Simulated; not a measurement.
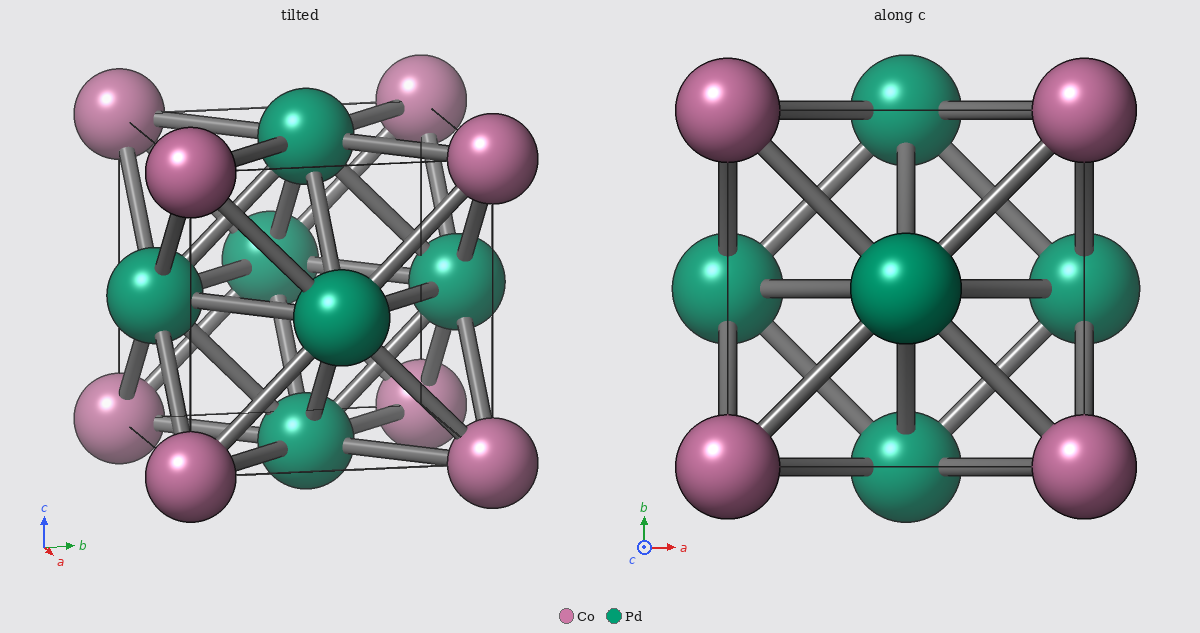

We look at a ball-and-stick model of the crystal slightly off an axis and along the c axis. Lines trace the edges of the conventional unit cell. Cell: a = 3.70 Å, b = 3.70 Å, c = 3.70 Å, α = 90.00°, β = 90.00°, γ = 90.00°.

The structure is a generated cell, made by putting these elements into a known structure type (the compound may or may not exist in this form); no relaxation was done. An electronic-structure calculation with the program was run on it.

> Describe the arrangement of the atoms.

The material is CoPd3. The atoms follow space group Pm-3m (No. 221); the Bravais lattice is primitive cubic. The structure is of the kind named Cu₃Au (L1₂) type. In the cell are 1 Co, 3 Pd, which makes 1 formula unit. The Co atoms are each bonded to twelve Pd in a cuboctahedral arrangement at about 2.6 Å. The neighbours of Pd are eight Pd and four Co in a cuboctahedral arrangement (about 2.6 Å to Pd, 2.6 Å to Co). The bonds build a three-dimensional framework.

Level of theory: DFT, PAW plane waves, PBE. Settings were a cutoff energy of 420 eV, a 6×6×6 grid in reciprocal space, Fermi-Dirac smearing of 0.081 eV, collinear spins.

> Which atoms carry magnetic moments in this run, and how do they order?

The state reached is ferromagnetic. Sizes: Co 1.9 μB and Pd 0.3 μB; net moment 2.6 μB in the run's cell of 4 atoms.

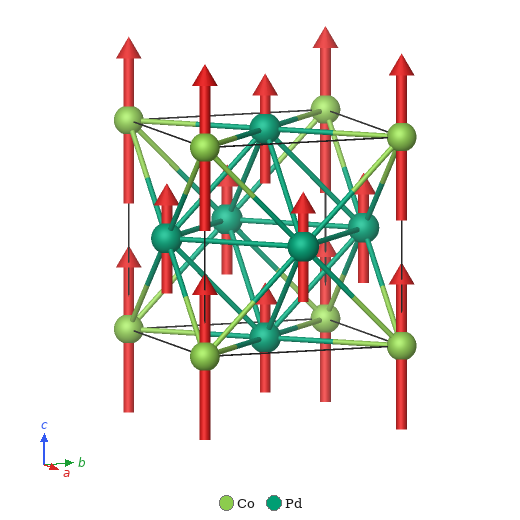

Site moments above 0.25 μB as arrows, small induced ones on non-metal atoms left out (red along the largest or up, blue against, purple across). The run's cell of 4 atoms is drawn.

> Metal, semiconductor or insulator?

A metal: bands cross the Fermi level.

> List the Bader charges.

Co +0.44 e; Pd -0.15 e.

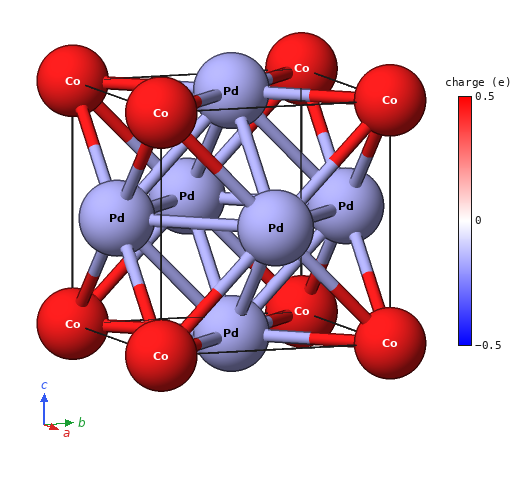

The atoms coloured by those charges. The run's cell of 4 atoms is drawn.

> Can this geometry be taken as optimised?

No. All forces vanish to within 0.01 eV/Å. The pressure is 32.2 GPa, so the cell would expand.

Cost: the run behind this (4 atoms in its input) took 35 s (wall time) on one thread (processor not recorded). The program was a development build.
